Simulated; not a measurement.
Input structure:

```cif
data_structure
_symmetry_space_group_name_H-M 'P m -3 m'
_symmetry_Int_Tables_number 221
_cell_length_a 3.3036
_cell_length_b 3.3036
_cell_length_c 3.3036
_cell_angle_alpha 90.000
_cell_angle_beta 90.000
_cell_angle_gamma 90.000
_cell_volume 36.06
loop_
_atom_site_label
_atom_site_type_symbol
_atom_site_symmetry_multiplicity
_atom_site_Wyckoff_symbol
_atom_site_fract_x
_atom_site_fract_y
_atom_site_fract_z
_atom_site_occupancy
Sc1 Sc 1 a 0.00000 0.00000 0.00000 1
Pt1 Pt 1 b 0.50000 0.50000 0.50000 1
```

Question: Say what kind of structure these coordinates give.

Answer: It has the composition ScPt. It belongs to space group Pm-3m (No. 221) and has a primitive cubic lattice. It adopts the structure known as caesium chloride (CsCl, B2) type. It has 2 atoms to the cell (1 Sc, 1 Pt). Each Sc has eight Pt in a cubic arrangement at 2.86 Å. Each Pt is bonded to eight Sc in a cubic arrangement at 2.86 Å. The bonds build a three-dimensional framework.

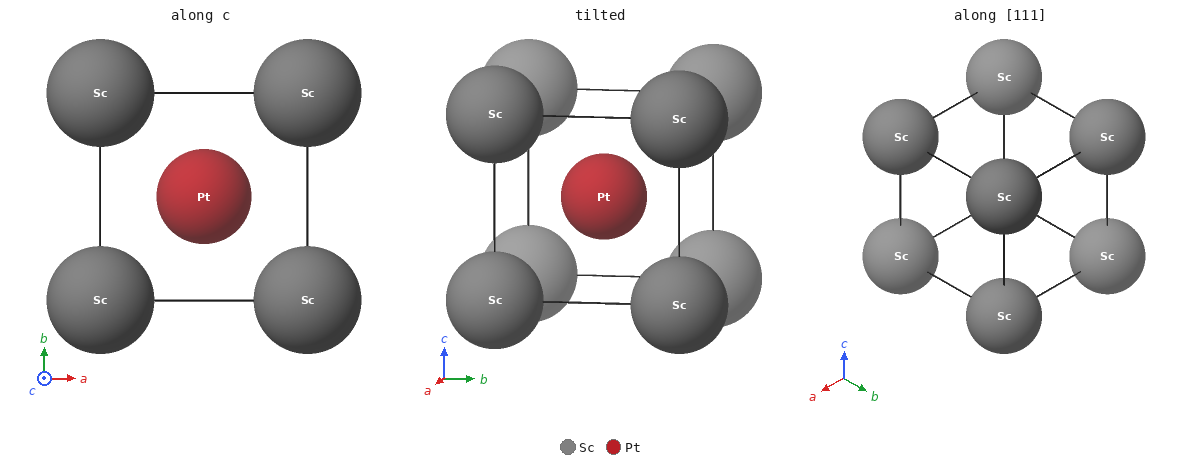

The figure gives a spheres-only picture of the atoms, viewed along the c axis, slightly off an axis and along [111]. The conventional unit cell is outlined; an atom on or near a face, edge or corner is repeated at each equivalent position.

The model was built from a structure type known for this compound. The cell was then set to another volume. The program was used for an electronic-structure calculation on it.

Cost: the PBE single point behind this (2 atoms in its input) needed 0.78 s of wall time on 8 threads of Intel Xeon at 2.7 GHz, with a peak memory of 0.4 GiB. The command was `dft run input.yaml --threads 8 --pin off --max-ram 15360MiB --backend cpu --events-out ev --progress --plain --runs-dir out`. The host was shared, and the program was a development build.
